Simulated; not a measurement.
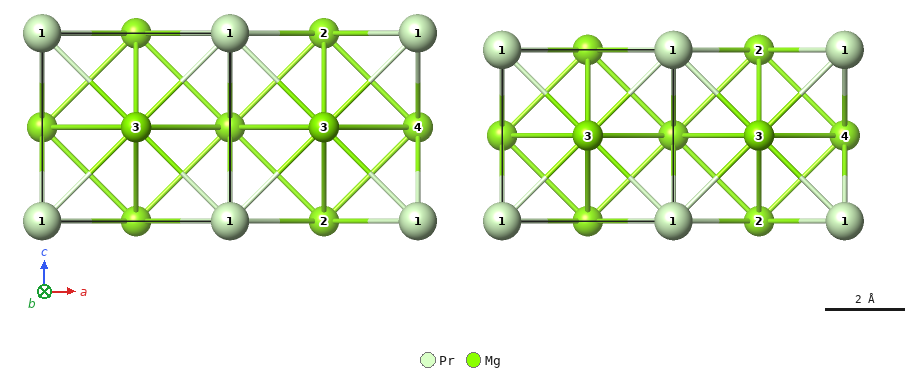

Two geometries of crystalline PrMg3 (a generated structure, set up in Pm-3m) (coarse preliminary run), drawn at one scale. One is the start of a relaxation, the other its converged end. Style: ball-and-stick. Shown: the cell of the calculation, repeated 2 × 1 × 1 with one cell outlined, along the b axis.

Method: DFT PBE, scalar-relativistic, plane waves, PAW; 4f electrons in the core of a trivalent norm-conserving potential. Set-up: plane-wave cutoff 660 eV; k-point mesh 4 × 4 × 4; occupations gaussian; smearing width 0.1 eV; no spin polarisation; cell and atoms relaxed; force threshold 0.04 eV/Å; at most 70 steps.

Q: Which one is relaxed?

A: The left one is the relaxed one. The atoms keep their places relative to the cell (all moves are under 0.005 Å). Cell: a = b = c 4.337 → 4.757 Å (+9.7 %). Volume +31.9 %. Among the contacts that change: Pr1–Mg2 3.067 → 3.364 Å, Mg2–Mg3 3.067 → 3.364 Å. The space group stays Pm-3m (No. 221). The energy falls by 289 meV per atom in 3 accepted moves (4 points after the start). All forces vanish by symmetry, so only the cell relaxes. The pressure goes from 17.06 to 0.33 GPa. At 1 point the geometry stayed and the basis and grid were re-selected for the new cell (energy shift of 0.9 meV per atom at most each time). The run took 24 s on 1 thread of Intel(R) Xeon(R) Processor @ 2.50GHz (Skylake/Cascade Lake), on a shared host, peak memory 0.39 GiB.
